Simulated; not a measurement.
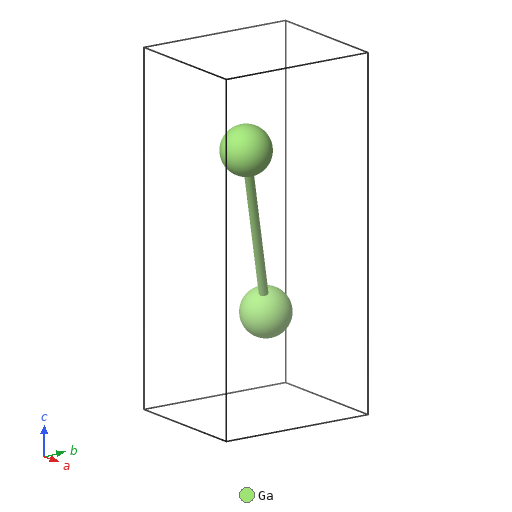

System: Ga, space group P6_3/mmc (No. 194). The picture shows the conventional cell.

Starting cell:
```xyz
2
Lattice="3.0110 0.0000 0.0000 -1.5055 2.6076 0.0000 0.0000 0.0000 4.8661" Properties=species:S:1:pos:R:3 pbc="T T T"
Ga    0.0000    1.7384    1.2165
Ga    1.5055    0.8692    3.6496
```

One of the inputs:
```
crystal:
  lattice:
    - [3.0110321222, 0.0, 0.0]
    - [-1.5055160611, 2.6076303094, 0.0]
    - [0.0, 0.0, 4.8660975386]
  atoms:
    - { symbol: Ga, position: [0.3333333333, 0.6666666667, 0.25] }
    - { symbol: Ga, position: [0.6666666667, 0.3333333333, 0.75] }
kpoints:
  mp_grid: { grid: [18, 18, 10] }
  band_path:
    path:
      - [0.0, 0.0, 0.0]
      - [0.5, 0.0, 0.0]
      - [0.3333333333, 0.3333333333, 0.0]
      - [0.0, 0.0, 0.0]
      - [0.0, 0.0, 0.5]
      - [0.5, 0.0, 0.5]
      - [0.3333333333, 0.3333333333, 0.5]
      - [0.0, 0.0, 0.5]
      - [0.5, 0.0, 0.5]
    npoints: 14
scf:
  occupations: { method: fermi_dirac, width: 0.05 }
hamiltonian:
  xc: pbe
  pseudopotentials: { kind: paw }
output:
  forces: true
  stress: true
  eigenvalues: true
  efg: { contact_densities: true }
  populations: true
  bader: true
  dos: { projected: true, de: 0.2, e_range: [-14, 8] }
  write_density: true
  write_potential: true
  elf: true
  volumetric_format: npy
```

Launched with:
```bash
dft run input.yaml --threads 1 --pin off --max-ram 2048MiB --backend cpu --events-out ev --progress --plain --runs-dir out
```

Calculation: periodic Kohn-Sham DFT of a crystal at fixed atoms, scaled to the stated factor times the given cell; pressure positive in compression. Level: PBE.

- method: frozen-core PAW
- relativity: scalar
- k mesh: 18×18×10
- occupations: Fermi–Dirac
- smearing width: 0.05 eV
- wave cutoff: 420 eV
- PAW set: soft_2

V(given) is 19.10 Å³/atom.

Predict the pressure against V/V(given). The V/V(given) takes the values 0.941, 0.970, 1.000, 1.030, 1.060.

The pressure falls from 3.269 GPa at V/V(given) 0.941 to −2.348 GPa at 1.060, and changes sign near 0.999. The volume at zero pressure from a fit of the pressures is 19.1 Å³/atom. The bulk modulus from that fit is 46.7 GPa.

| V/V(given) | pressure (GPa) |
| --- | --- |
| 0.941 | 3.269 |
| 0.970 | 1.479 |
| 1.000 | −0.034 |
| 1.030 | −1.295 |
| 1.060 | −2.348 |

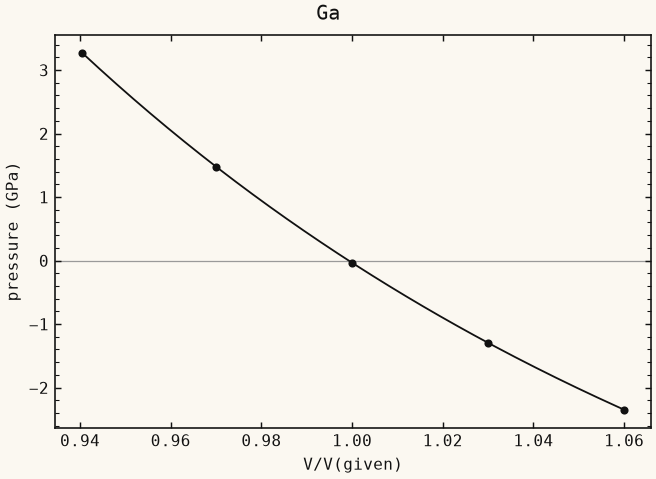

Limits of the calculation: no gap: field gradients move with the k mesh; the atomic fractions, and in a volume scan the shape, are frozen while scaling, which makes layered, chain and framework solids too stiff.

Timing: 5 timed runs behind this (inputs of 2 atoms) needed 8 to 31 s of wall time each (median 8.8 s), on one thread of Intel Xeon Platinum 8259CL (Skylake/Cascade Lake). The hosts were shared, and the program was a development build.
